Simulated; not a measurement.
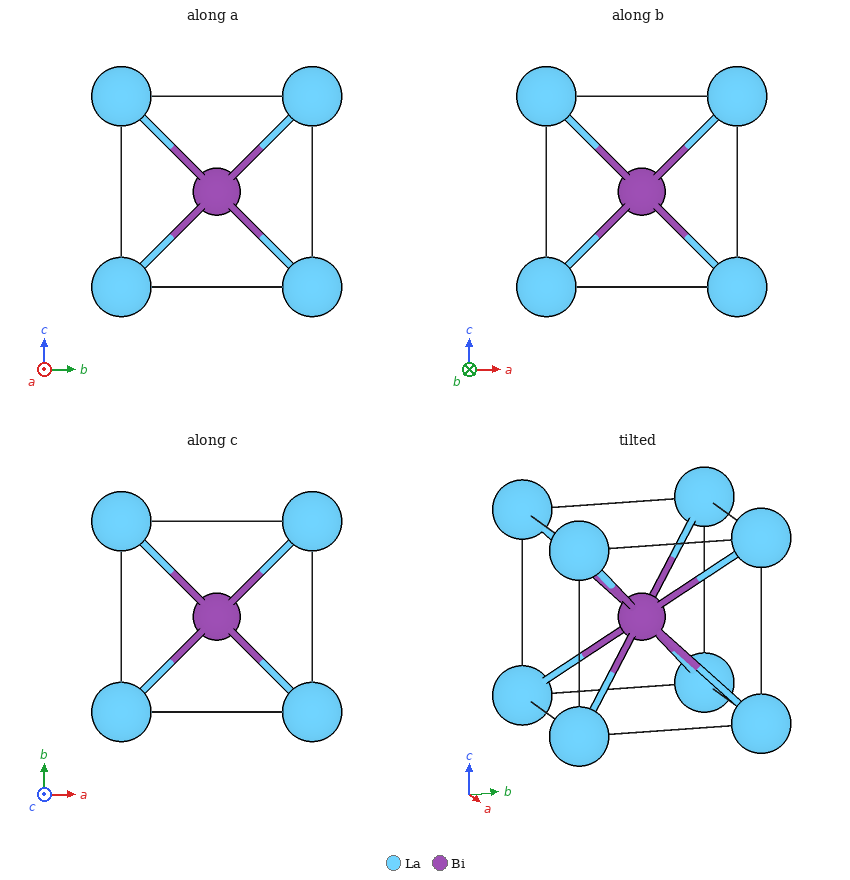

The crystal in a ball-and-stick representation, seen along the a axis, along the b axis, along the c axis and slightly off an axis. The conventional unit cell is drawn as a box.

Lattice parameters: a = 4.049 Å, b = 4.049 Å, c = 4.049 Å, α = 90.00°, β = 90.00°, γ = 90.00°.

**Express the structure as a table of Wyckoff sites.**

Space group Pm-3m (No. 221).
```csv
atom,site,x,y,z
La,1a,0.0000,0.0000,0.0000
Bi,1b,0.5000,0.5000,0.5000
```

The structure comes from a structure type filled with these elements by a generator (whether the compound takes this form wasn't checked). Earlier steps of the study may have refined or changed the cell and positions. It was the input of a calculation with the program.

Run time: the PBE0 single point behind this (2 atoms in its input) took 81 s on 2 threads of AMD EPYC (Zen 3), with a peak memory of 1.1 GiB. The host was shared, so the time is rough. The program was a development build.
